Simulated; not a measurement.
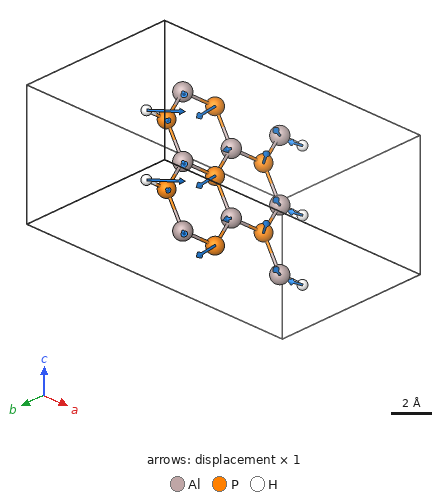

A relaxation of a wire of composition Al3P3H2. The starting structure is drawn; blue arrows show the displacements (the part carried along by the change of the cell is left out), at their true length.

The picture is a ball-and-stick view of the 2 repeat of the cell, with the vacuum cut short, seen from a free direction.

Case: zigzag ribbon, 3 formula units a period, edges capped with H.

Theory: DFT PBE, scalar-relativistic, plane waves, PAW.

The input:
```yaml
crystal:
  lattice:
    - [20.0, 0.0, 0.0]
    - [0.0, 9.3, 0.0]
    - [0.0, 0.0, 3.9395177519]
  atoms:
    - { symbol: Al, position: [0.3533449005, 0.4998658815, 1.0] }
    - { symbol: Al, position: [0.5239310231, 0.4998658815, 0.5] }
    - { symbol: Al, position: [0.6945171457, 0.4998658815, 1.0] }
    - { symbol: P, position: [0.2964828597, 0.5001341185, 0.5] }
    - { symbol: P, position: [0.4670689823, 0.5001341185, 1.0] }
    - { symbol: P, position: [0.6376551049, 0.5001341185, 0.5] }
    - { symbol: H, position: [0.7745170976, 0.5000545746, 1.0] }
    - { symbol: H, position: [0.2254829024, 0.4999666534, 0.5] }
basis:
  ecutwfc: 420
kpoints:
  mp_grid: { grid: [1, 1, 14] }
hamiltonian:
  xc: pbe
scf:
  occupations: { method: gaussian, width: 0.05 }
output:
  forces: true
  stress: true
  eigenvalues: true
  populations: true
  write_density: true
  write_potential: true
  elf: true
  volumetric_format: npy
relax:
  adjacent_minimum: "off"
  f_tol: 0.02
  max_steps: 45
  cell: { fix: [a, b, alpha, beta, gamma], stress_tol: 0.03 }
```

Run as
```bash
dft run input.yaml --threads 4 --pin off --max-ram 11264MiB --backend cpu --events-out ev --progress --plain --runs-dir out
```

### What happened in the run?

After 24 accepted moves (28 points after the start) the energy has fallen by 0.341 eV per cell of the calculation. Largest force component: 0.52 eV/Å at the start, 0.016 eV/Å at the end. The line search rejected the trial steps at points 8, 14, 22 of the run, counted from 0. The SCF was repeated once at an unchanged geometry on a basis and grid sized afresh for the cell, which shifted the energy by 1.1 meV per cell of the calculation at most. H8 moves most relative to the centre of the atoms: 2.00 Å. By element the largest moves are H 2.00 Å, P 1.62 Å, Al 0.92 Å. Along the periodic axis the drawn cell goes c 7.879 → 7.654 Å (−2.9 %). Some distances before and after: Al2–P5 2.274 → 2.328 Å, Al1–P4 2.274 → 2.316 Å, Al1–P5 2.274 → 2.301 Å, Al3–H7 1.600 → 1.591 Å. Among the angles between lasting bonds that change: Al1–P5–Al2 120.0° → 91.9°, Al2–P6–Al3 120.0° → 97.5°, Al1–P4–H8 120.0° → 103.3°.

Run time: the PBE cell relaxation behind this (8 atoms in its input) took 3.8 min (wall time) on 4 threads of AMD EPYC 7R43 (Zen 3), with a peak memory of 0.98 GiB. The host was shared, so the time is rough. The program was a development build.
